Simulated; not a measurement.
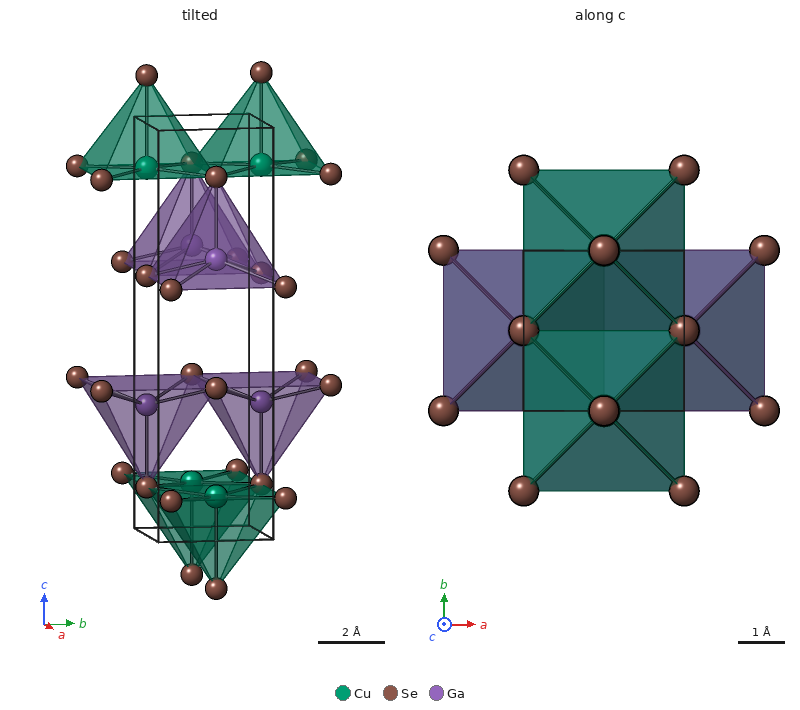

Structure drawing (polyhedral), viewed slightly off an axis and along the c axis. Thin lines show the conventional unit cell, with boundary atoms drawn in all their periodic places. A few atoms beyond the faces are included.

GaCuSe2, space group P4/nmm (No. 129), a = 3.551 Å, b = 3.551 Å, c = 12.571 Å, α = 90.00°, β = 90.00°, γ = 90.00°. The initial geometry was a structure type filled with these elements by a generator (whether the compound takes this form wasn't checked). Earlier steps of the study, as a rule a relaxation of our own, may have changed the cell and positions, so they can lie some per cent off the listed ones. A calculation with the program used it as input.

This one geometry was computed with an electronic-structure code (DFT, plane waves, PAW) at three levels of theory: r2SCAN, PBE and PBE with spin-orbit coupling. It was relaxed beforehand with r2SCAN.

Which level gives the highest pressure at this volume, and what does that say about its equilibrium volume?

Highest: PBE (2.1 GPa) and PBE with spin-orbit coupling (2.1 GPa), which points to the largest equilibrium volume. Lowest, with the smallest volume: r2SCAN (-0.1 GPa). Levels within 0.5 GPa of each other can't be told apart.

How does the band gap change with the level of theory?

All levels give a metal.

Collect the results in a table.

| level | cutoff (eV) | k-mesh of the run's cell | gap (eV) | pressure (GPa) |
| --- | --- | --- | --- | --- |
| r2SCAN | 500 | 8×8×2 | metal | -0.1 |
| PBE | 420 | 8×8×2 | metal | 2.1 |
| PBE with spin-orbit coupling | 420 | 8×8×2 | metal | 2.1 |

Gaps are taken on the k-mesh, the band path or extra points of each run.

Time and hardware: 3 timed runs behind this (inputs of 8 atoms) needed 16 to 24 s of wall time each, on 2 threads of AMD EPYC 7R13 (Zen 3), plus one NVIDIA H100 GPU for one of the runs. Among them: PBE band structure, 18 s on 2 threads; r2SCAN single point, 24 s on 2 threads. Launch command of the longest: `dft run input.yaml --threads 2 --pin off --max-ram 18432MiB --backend cpu --events-out ev --progress --plain --runs-dir out`. This isn't a like-for-like benchmark. The hosts were shared, so the times are rough. The program was a development build.
